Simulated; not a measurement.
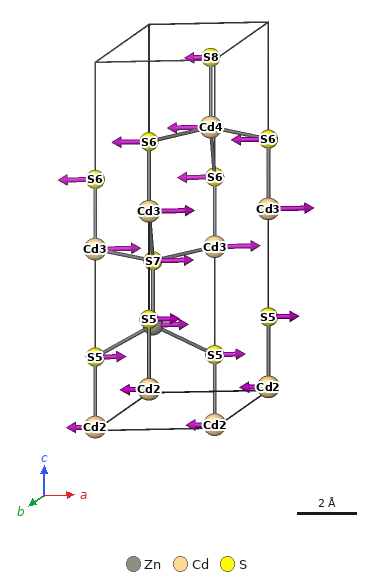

The lowest optical mode of crystalline ZnCd3S4 (a generated structure), space group P3m1 (No. 156), at the zone centre. The purple arrows are the displacements of the atoms (eigenvector over the root of the mass), of arbitrary overall length and sign. A ball-and-stick model of the cell of the calculation, seen from a free direction.

Level of theory: DFT PBE, scalar-relativistic, plane waves, PAW. (plane-wave cutoff 420 eV; k-point mesh 12 × 12 × 2; occupations fixed; no spin polarisation)

Frequencies are those without the non-analytic (LO–TO) term.

Is this crystal at a minimum with respect to the drawn distortion?

Answer. Yes: this softest mode has a real frequency, and so have all others here. That speaks for this wave vector alone: the rest of the zone isn't judged here. This is the E mode (doubly degenerate; one member of the set is drawn) at 36 cm⁻¹, the lowest optical level, infrared- and Raman-active by symmetry. All motion is along a; it mainly bends the S–Zn, Cd–S bonds; the kinetic energy is shared as Cd 70 %, S 20 %, Zn 10 %.

Run time: a run of the PBE phonon calculation behind this took 27 min (wall time) on 4 threads of Arm Neoverse V2, with a peak memory of 3.7 GiB. Command: `dft run input.yaml --threads 4 --pin off --max-ram 8192MiB --backend cpu --events-out ev --progress --plain --runs-dir out`. The host was shared with other jobs. The program was a development build.
